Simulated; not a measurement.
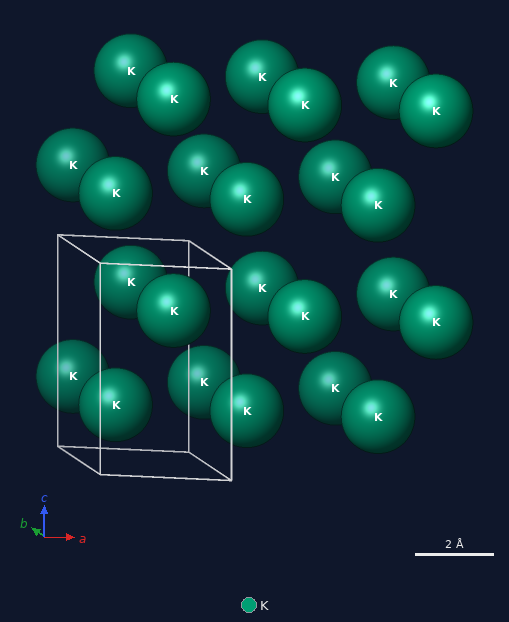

The structure (spheres-only view of the cell of the calculation, repeated 3 × 2 × 2, seen slightly off an axis). An atom can appear more than once, as a periodic image.

## Band-structure calculation, with input and output: K

K (P6₃/mmc, 2 atoms in the cell), computed with DFT, PBEsol, all-electron LAPW, scalar-relativistic, no spin polarisation.

It belongs to a series of runs on one base structure; here: volume scaled by 0.4, LAPW.

**The program's output**
```
K: projections on atomic orbitals take those of the free atom 1s2 2s2 2p6 3s2 3p6 4s1, of charge +0.00 (hamiltonian.pseudopotentials.projection_atoms)
LAPW: plane waves up to 5.621 Å⁻¹, error target 1.0e-3 eV per atom; small_component_spin mean_spin; K in spheres of 1.710 Å, 9 of its electrons in bands, Dirac shells [] (how accurate: hamiltonian.pseudopotentials.lapw.basis_error, Limitations)
Engine: dft, aarch64-unknown-linux-gnu
Pseudopotentials: kind: all_electron
Pseudopotential: K, LAPW, valence charge 9, lapw/all_electron/scalar/gaussian/K, Koelling and Harmon's equation, gaussian nucleus
Functional definition: PBEsol
  exchange = pbesol_x
  correlation = pbesol_c
Crystal: 2 atoms, lattice volume = 57.058 Å³
Basis set: ecut = 120.39087083571216 eV, 159 PW (Γ), exchange–correlation at level 2
Bands: 13, of which v1, the nominal top of the filled ones, is band 9 counted from 1 (8 counted from 0)
Symmetry: 24 space group operations
Space group: P63/mmc (ITA 194), of the structure as read, at distance tolerance 3.8e-5 Å
k-points: 42 of 500
Non-local potential: K, projectors of the file, none
Initial density: superposition of atomic densities (chi_scale 0.1, normalization cell)
Initial wavefunctions: plane waves of lowest kinetic energy (no species holds an atomic orbital)
Functional: x = pbesol(κ = 0.804, μ = 0.12345679012345678), c = pbesol(β = 0.046)
iter 1 solved again at ethr=1.45e-4 eV; its pass at ethr=1.00e-1 eV (dr2=2.61e-2 eV) is discarded
SCF iter   1: F=—  HF=-32723.519473 eV  |F-HF|=—  |Δ(HF+E_count)|=         —  Δρ=5.71e-3  dr2=2.59e-2  ethr=1.45e-4  ⟨swp⟩=4.2  Hψ=4466  notcnv=0
preconditioner: auto → none  [metal: Δε(μ)=0.040 eV  Ē_g=15.488 eV  σ=0.050 eV  W_gap=0.20  n_scr=8 (ndim 8)  ℏωp=18.4 eV  f_vac=0.000  D(μ)=2.53/eV (n_scr^D=22)  sad-step TF]
SCF iter   2: F=—  HF=-32723.480732 eV  |F-HF|=—  |Δ(HF+E_count)|=   3.87e-2  Δρ=3.63e-3  dr2=1.17e-2  ethr=1.44e-4  ⟨swp⟩=2.1  Hψ=1968  notcnv=0
SCF iter   3: F=—  HF=-32723.478811 eV  |F-HF|=—  |Δ(HF+E_count)|=   1.92e-3  Δρ=1.20e-3  dr2=1.29e-3  ethr=6.51e-5  ⟨swp⟩=2.0  Hψ=1827  notcnv=0
iter 4 solved again at ethr=1.28e-8 eV; its pass at ethr=7.19e-6 eV (dr2=2.31e-6 eV) is discarded
SCF iter   4: F=—  HF=-32723.478882 eV  |F-HF|=—  |Δ(HF+E_count)|=   7.06e-5  Δρ=5.30e-5  dr2=2.29e-6  ethr=1.28e-8  ⟨swp⟩=3.1  Hψ=3004  notcnv=0
SCF iter   5: F=-32723.478883 eV  HF=-32723.478883 eV  |F-HF|=3.79e-8  |Δ(HF+E_count)|=   1.01e-6  Δρ=5.93e-6  dr2=2.41e-8  ethr=1.27e-8  ⟨swp⟩=2.9  Hψ=1878  notcnv=0
SCF 1 converged in 5 iterations: F = -32723.478883 eV  dr2 = 2.41e-8
```

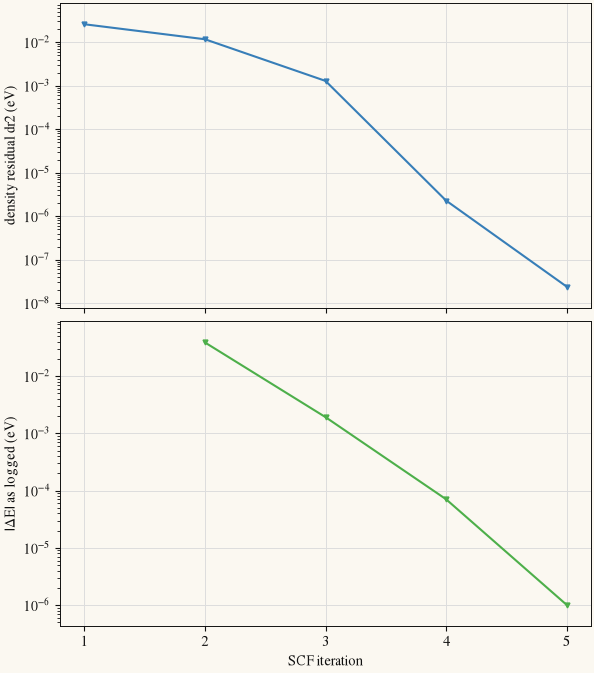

Convergence of the self-consistent field: density residual dr2 and size of the energy change against the SCF iteration. The residual falls at every step.

```
NSCF: frozen V_eff on 65 k-points
SCF converged after 5 iterations
Free energy (F): -32723.478883 eV
Harris-Foulkes:  -32723.478883 eV  (|F-HF|=3.79e-8)
Internal energy: -32723.458620 eV  (E = F + TS)
E sigma→0 (E₀):  -32723.468752 eV
Entropy (-TS):   -0.020263 eV (-10.131 meV/atom)
Fermi energy:    8.613537 eV
--- Per-component energies (eV) ---
  E_band       = -165.418361
  E_kinetic    = 32960.737179
  E_xc         = -1778.160345
  E_electrostatic = -63906.035454  (all electrons and nuclei)
  E_smearing   = -0.020263  (= −TS)
  E_closure    = 0.000000  (closes the sum)
  E_atoms      = -32723.529997  (free atoms, spherical and without spin; not in F)
  Σ components = -32723.478883   (vs F -32723.478883, Δ=0.00e0)
  Basis errors (estimates in eV, not in F): energy 2.1e-4 per atom: plane waves 2.0e-4 (1.0e-4 summed), levels above the bands 3.2e-24, relativity 1.9e-8, radial functions 6.4e-6, core shells 7.3e-8; eigenvalues (radial functions only) 1.0e-6; not estimated: angular momenta, meshes, grids; target (lapw.basis_error) 1.0e-3; muffin-tin radii K 1.710 Å
--- Forces (eV/Å), atoms counted from 1 ---
  atom   1  K     -0.00000000     0.00000000     0.00000000
  atom   2  K     -0.00000000    -0.00000000     0.00000000
  max |Σ_I F_I| component: 2.08e-17 eV/Å
--- Stress (GPa, compression-positive) ---
       16.158998      -0.000000      -0.000000
       -0.000000      16.158998      -0.000000
       -0.000000      -0.000000      16.653100
  P = ⅓ Tr σ = 16.3237 GPa (163.237 kbar)
--- Band table (eV; the first three rows and the last of 42) ---
  k-point 0: bands = ["-23.7487", "-23.5382", "-7.9352", "-6.8575", "-6.8575", "-6.7140", "-6.7140", "-6.7007", "5.1269", "8.4145", "10.6533", "12.9237", "12.9237"]
  k-point 1: bands = ["-23.7291", "-23.5589", "-7.8289", "-6.8440", "-6.8440", "-6.8328", "-6.7278", "-6.7278", "5.4204", "8.0947", "10.7442", "12.7479", "12.8442"]
  k-point 2: bands = ["-23.6774", "-23.6124", "-7.5407", "-7.1619", "-6.8083", "-6.8083", "-6.7639", "-6.7639", "6.2060", "7.2284", "11.1919", "11.9706", "12.8400"]
  k-point 41: bands = ["-23.5019", "-23.4938", "-7.6775", "-7.6720", "-7.4269", "-7.3198", "-6.9312", "-6.8942", "9.4321", "9.4395", "10.2089", "10.5515", "10.9505"]
--- Löwdin populations: 2 sites ---
  site symbol       q [e]
     0      K     18.9056
     1      K     18.9056
  spilling = 0.004969 (of n_electrons = 38.000000)
```

**File dos.tsv**
```
# E-E_F[eV]	g_bin_mean(E)[states/eV]	N(E)
# format = dft-dos/2
# fermi_ev = 8.613537
# fermi_mp_grid = 10 10 5
# fermi_mp_shift = 0 0 0
# tetrahedron_fermi_ev = 8.616789
# g_bin_mean(E): the states in a bin one row spacing wide, centred on E, divided by that spacing. States that the method places at a single energy (under output.dos.method: tetrahedron, those of a tetrahedron whose four corners have one energy) are counted whole in the row whose bin holds that energy (on the edge of two bins, in the lower row). The sum of g_bin_mean over a run of rows, times the row spacing, is the number of states from half a spacing under the first of them to half a spacing over the last (a plain sum, not the trapezoid rule).
-14.000000	0.000000e0	1.600000e1
-13.800000	0.000000e0	1.600000e1
-13.600000	0.000000e0	1.600000e1
-13.400000	0.000000e0	1.600000e1
-13.200000	0.000000e0	1.600000e1
-13.000000	0.000000e0	1.600000e1
-12.800000	0.000000e0	1.600000e1
-12.600000	0.000000e0	1.600000e1
-12.400000	0.000000e0	1.600000e1
-12.200000	0.000000e0	1.600000e1
-12.000000	0.000000e0	1.600000e1
-11.800000	0.000000e0	1.600000e1
-11.600000	0.000000e0	1.600000e1
-11.400000	0.000000e0	1.600000e1
-11.200000	0.000000e0	1.600000e1
-11.000000	0.000000e0	1.600000e1
-10.800000	0.000000e0	1.600000e1
-10.600000	0.000000e0	1.600000e1
-10.400000	0.000000e0	1.600000e1
-10.200000	0.000000e0	1.600000e1
-10.000000	0.000000e0	1.600000e1
-9.800000	0.000000e0	1.600000e1
-9.600000	0.000000e0	1.600000e1
-9.400000	0.000000e0	1.600000e1
-9.200000	0.000000e0	1.600000e1
-9.000000	0.000000e0	1.600000e1
-8.800000	0.000000e0	1.600000e1
-8.600000	0.000000e0	1.600000e1
-8.400000	0.000000e0	1.600000e1
-8.200000	0.000000e0	1.600000e1
-8.000000	0.000000e0	1.600000e1
-7.800000	0.000000e0	1.600000e1
-7.600000	0.000000e0	1.600000e1
-7.400000	0.000000e0	1.600000e1
-7.200000	0.000000e0	1.600000e1
-7.000000	0.000000e0	1.600000e1
-6.800000	0.000000e0	1.600000e1
-6.600000	0.000000e0	1.600000e1
-6.400000	0.000000e0	1.600000e1
-6.200000	0.000000e0	1.600000e1
-6.000000	0.000000e0	1.600000e1
-5.800000	0.000000e0	1.600000e1
-5.600000	0.000000e0	1.600000e1
-5.400000	0.000000e0	1.600000e1
-5.200000	0.000000e0	1.600000e1
-5.000000	0.000000e0	1.600000e1
-4.800000	0.000000e0	1.600000e1
-4.600000	0.000000e0	1.600000e1
-4.400000	0.000000e0	1.600000e1
-4.200000	0.000000e0	1.600000e1
-4.000000	0.000000e0	1.600000e1
-3.800000	0.000000e0	1.600000e1
-3.600000	0.000000e0	1.600000e1
-3.400000	1.355727e-2	1.600027e1
-3.200000	9.071593e-2	1.600971e1
-3.000000	1.404047e-1	1.603433e1
-2.800000	1.790131e-1	1.606561e1
-2.600000	2.247153e-1	1.610621e1
-2.400000	2.765326e-1	1.615496e1
-2.200000	3.597188e-1	1.622122e1
-2.000000	3.755680e-1	1.629373e1
-1.800000	4.013552e-1	1.637169e1
-1.600000	4.250787e-1	1.645409e1
-1.400000	4.683096e-1	1.654221e1
-1.200000	5.925770e-1	1.664837e1
-1.000000	6.782104e-1	1.677462e1
-0.800000	8.031893e-1	1.692197e1
-0.600000	9.597762e-1	1.709730e1
-0.400000	1.269604e0	1.731342e1
-0.200000	1.777251e0	1.761764e1
0.000000	2.018303e0	1.799291e1
0.200000	1.989975e0	1.841057e1
0.400000	2.099059e0	1.881743e1
0.600000	2.393699e0	1.925591e1
0.800000	2.497873e0	1.983944e1
1.000000	8.181818e-1	2.009346e1
1.200000	1.338814e0	2.027722e1
1.400000	1.642933e0	2.059728e1
1.600000	2.431141e0	2.097224e1
1.800000	4.731803e0	2.167514e1
2.000000	3.920790e0	2.259486e1
2.200000	1.962375e0	2.324049e1
2.400000	1.092240e0	2.349231e1
2.600000	8.757947e-1	2.368243e1
2.800000	1.012607e0	2.386496e1
3.000000	1.616243e0	2.410185e1
3.200000	2.965396e0	2.458685e1
3.400000	2.339832e0	2.516777e1
3.600000	1.329479e0	2.550090e1
3.800000	7.513637e-1	2.570379e1
4.000000	5.779063e-1	2.583342e1
4.200000	3.965212e-1	2.593356e1
4.400000	1.574799e-1	2.598831e1
4.600000	4.615809e-3	2.600000e1
4.800000	0.000000e0	2.600000e1
5.000000	0.000000e0	2.600000e1
5.200000	0.000000e0	2.600000e1
5.400000	0.000000e0	2.600000e1
5.600000	0.000000e0	2.600000e1
5.800000	0.000000e0	2.600000e1
6.000000	0.000000e0	2.600000e1
6.200000	0.000000e0	2.600000e1
6.400000	0.000000e0	2.600000e1
6.600000	0.000000e0	2.600000e1
6.800000	0.000000e0	2.600000e1
7.000000	0.000000e0	2.600000e1
7.200000	0.000000e0	2.600000e1
7.400000	0.000000e0	2.600000e1
7.600000	0.000000e0	2.600000e1
7.800000	0.000000e0	2.600000e1
8.000000	0.000000e0	2.600000e1
```

**File populations.tsv**
```
# site	symbol	l	j	q
# orbitals = lowdin
# n_electrons = 38.000000
# spilling = 0.004969
# projection_atom_K: 1s2 2s2 2p6 3s2 3p6 4s1
0	K	0_1S	-	1.999975
0	K	0_2S	-	1.998416
0	K	0_3S	-	1.958034
0	K	0_4S	-	0.966085
0	K	1_2P	-	5.999984
0	K	1_3P	-	5.983091
1	K	0_1S	-	1.999975
1	K	0_2S	-	1.998416
1	K	0_3S	-	1.958034
1	K	0_4S	-	0.966085
1	K	1_2P	-	5.999984
1	K	1_3P	-	5.983091
```

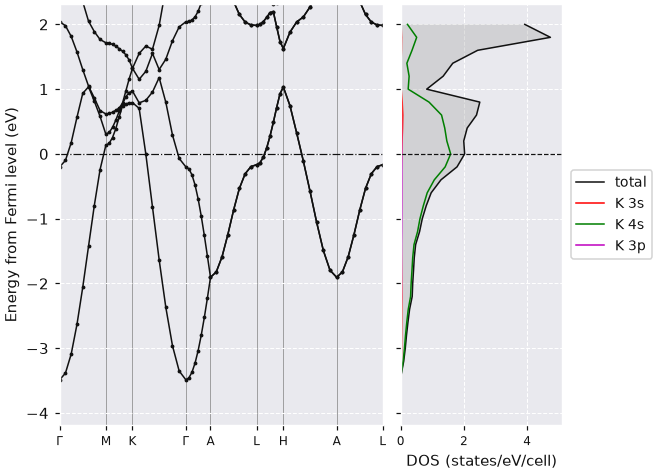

Band structure along Γ–M–K–Γ–A–L–H–A–L and density of states (projected on atomic shells), with energies from the Fermi level. Bands cross the Fermi level: a metal at this level of theory.

This output came from the following input.

**Input file**
```yaml
crystal:
  lattice:
    - [3.4389403882, 0.0, 0.0]
    - [-1.7194701941, 2.9782097382, 0.0]
    - [0.0, 0.0, 5.5710834288]
  atoms:
    - { symbol: K, position: [0.3333333333, 0.6666666667, 0.25] }
    - { symbol: K, position: [0.6666666667, 0.3333333333, 0.75] }
kpoints:
  mp_grid: { grid: [10, 10, 5] }
  band_path:
    path:
      - [0.0, 0.0, 0.0]
      - [0.5, 0.0, 0.0]
      - [0.3333333333, 0.3333333333, 0.0]
      - [0.0, 0.0, 0.0]
      - [0.0, 0.0, 0.5]
      - [0.5, 0.0, 0.5]
      - [0.3333333333, 0.3333333333, 0.5]
      - [0.0, 0.0, 0.5]
      - [0.5, 0.0, 0.5]
    npoints: 8
scf:
  occupations: { method: fermi_dirac, width: 0.05 }
hamiltonian:
  xc: pbesol
  pseudopotentials: { kind: all_electron, lapw: { basis_error: 0.001 } }
output:
  forces: true
  stress: true
  eigenvalues: true
  populations: true
  dos: { projected: true, de: 0.2, e_range: [-14, 8] }
```

Run as:
```bash
dft run input.yaml --threads 1 --pin off --max-ram 2048MiB --backend cpu --events-out ev --progress --plain --runs-dir out
```

**Summary**

| quantity | value |
| --- | --- |
| outcome | converged |
| space group (tolerance 0.01 Å) | P6₃/mmc (194) |
| electrons in bands (core shells apart) | 18 |
| free energy | −32723.4789 eV |
| Fermi energy | 8.614 eV |
| pressure | 16.32 GPa |
| electronic character | metal |
| largest force (length of the vector) | under 0.001 eV/Å |
| hardware | 1 thread of Arm Neoverse V1, 112 GiB of memory available, shared host |
| wall time | 6.7 s |
| peak memory | 0.24 GiB |

**Notes**

The cell is under a pressure of 16.3 GPa at this level, so it is not at its equilibrium volume.
